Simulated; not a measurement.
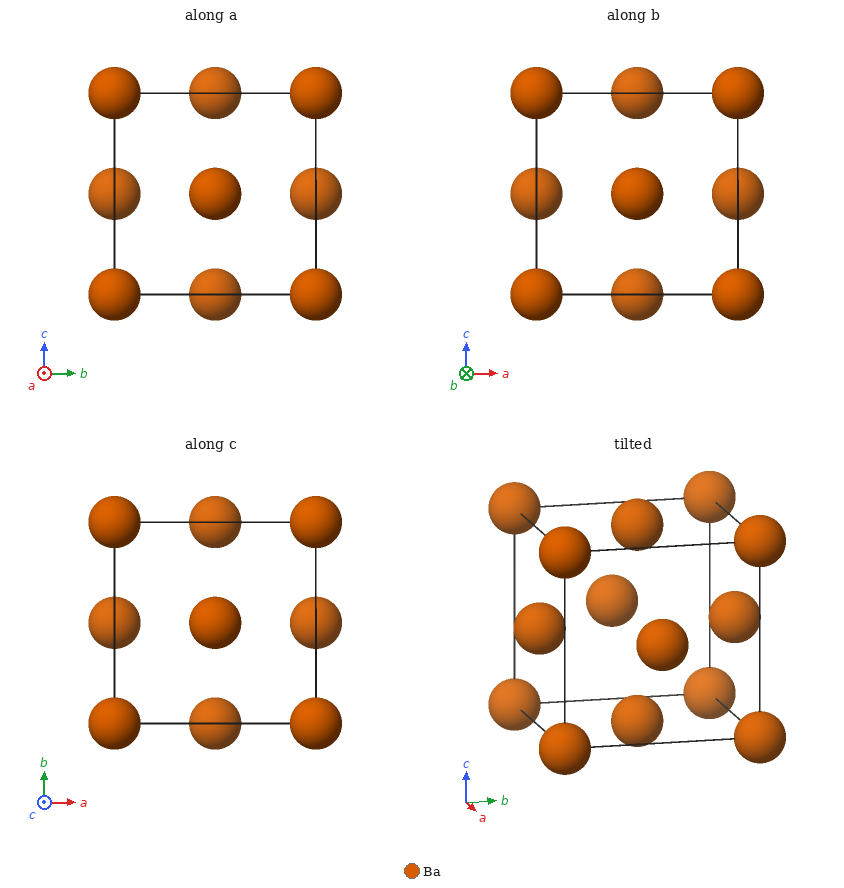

Spheres-only drawing of the structure, looking along the a axis, along the b axis, along the c axis and slightly off an axis. The box is the conventional unit cell; atoms on or close to its faces, edges and corners are drawn wherever they repeat.

Lattice parameters: a = 6.520 Å, b = 6.520 Å, c = 6.520 Å, α = 90.00°, β = 90.00°, γ = 90.00°. Put a along x and b in the xy plane.

> Transcribe the picture into a POSCAR file.

```
Ba
1.0
     6.520    0.000    0.000
     0.000    6.520    0.000
     0.000    0.000    6.520
Ba
4
Direct
  0.0000 0.0000 0.0000
  0.0000 0.5000 0.5000
  0.5000 0.0000 0.5000
  0.5000 0.5000 0.0000
```

The model was built from a structure type filled with this element by a generator (whether the element takes this form wasn't checked). Earlier steps of the study may have refined or changed the cell and positions. An electronic-structure calculation with the program was run on it.

The PBE equation of state behind this took 9.6 s of wall time on one thread (processor not recorded). The program was a development build.
